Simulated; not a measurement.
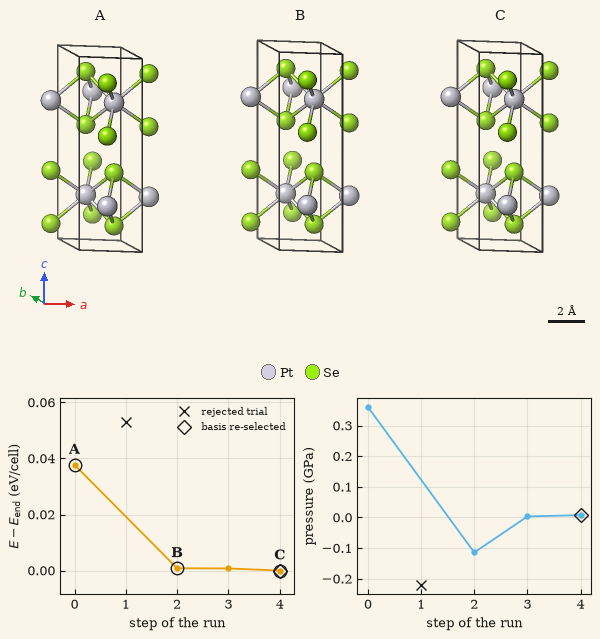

Frames of a relaxation of crystalline PtSe$_{2}$ (built on the 2H (MoS2) bulk type), marked on the history of the run. Style: ball-and-stick. Shown: the cell of the calculation, slightly off an axis.

These are results of an electronic-structure code, DFT, r2SCAN+rVV10, plane waves, PAW, not measurements. Settings: plane-wave cutoff 500 eV; k-point mesh 12 × 12 × 2; occupations fermi dirac; smearing width 0.02 eV; no spin polarisation; cell and atoms relaxed; force threshold 0.005 eV/Å.

> What happens along the run?

The largest moves relative to the cell, 0.060 Å, are those of Se atoms. Pt stays in place. Cell: a = b 3.581 → 3.597 Å (+0.4 %), c 10.995 → 11.255 Å (+2.4 %). Volume +3.2 %. Some distances before and after: Pt–Se 2.560 → 2.553 Å. The space group stays P6_3/mmc (No. 194). After 2 accepted moves (4 points after the start) the energy has fallen by 37.7 meV per cell of the calculation. Largest force component: 0.28 eV/Å at the start, 0.0013 eV/Å at the end. Pressure: 0.36 GPa at the start and 0.01 GPa at the end. The line search rejected the trial step at point 1 of the run, counted from 0. At 1 point the geometry stayed and the basis and grid were re-selected for the new cell (energy shift of 0.7 meV per cell of the calculation at most each time). The run took 63 s on 2 threads of AMD EPYC 7R13 Processor (Zen 3), with other jobs on the host, peak memory 1.2 GiB. Energy changes below include the shifts from bases selected anew. From step 0 to 2: Se atoms move most (0.06 Å), volume +3.3 %, energy −36.9 meV per cell of the calculation. From step 2 to 4: energy −0.8 meV per cell of the calculation.
